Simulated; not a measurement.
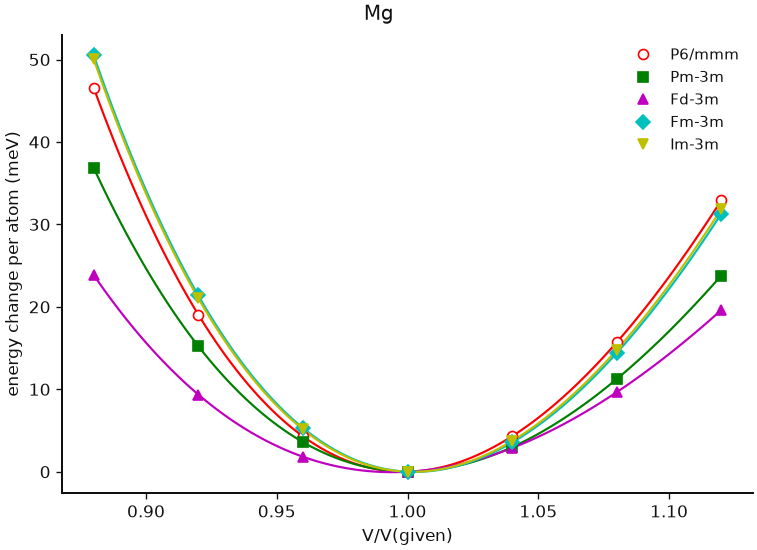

Computed with an electronic-structure code: plane-wave DFT, scalar-relativistic PAW made under PBE with cores redone for the functional, no dispersion; the given relaxed cell is scaled uniformly, energy at zero smearing counts from the unscaled cell, pressure at the given Fermi-Dirac smearing is positive in compression. Level: r2SCAN, no spin polarisation.

- wave cutoff: 500 eV
- smearing width: 0.1 eV

**Figure.** Energy change per atom against V/V(given), with one curve for each structure, for Mg. Each energy curve has its own zero, so the curves don't rank the structures.

Settings that differ: P6/mmm: k mesh 8×8×12; Pm-3m: k mesh 12×12×12; Fd-3m: k mesh 9×9×9; Fm-3m: k mesh 14×14×14; Im-3m: k mesh 14×14×14; V(given) differs: P6/mmm 22.85 Å³/atom, Pm-3m 26.83 Å³/atom, Fd-3m 40.41 Å³/atom, Fm-3m 22.71 Å³/atom, Im-3m 22.50 Å³/atom.

The fitted equilibrium volumes, smallest first, are Im-3m 22.54, Fm-3m 22.77, P6/mmm 22.82, Pm-3m 26.84, Fd-3m 40.18 Å³/atom. The fitted bulk moduli, smallest first, are Fd-3m 11.9, Pm-3m 24.2, P6/mmm 37.8, Fm-3m 38.5, Im-3m 39.0 GPa.

Time and hardware: 35 timed runs behind this (r2SCAN equation of state) needed 3 to 20 s of wall time each (median 5.3 s), on one thread of Intel Xeon Platinum 8259CL (Skylake/Cascade Lake). The hosts were shared, so the times are rough. The program was a development build.
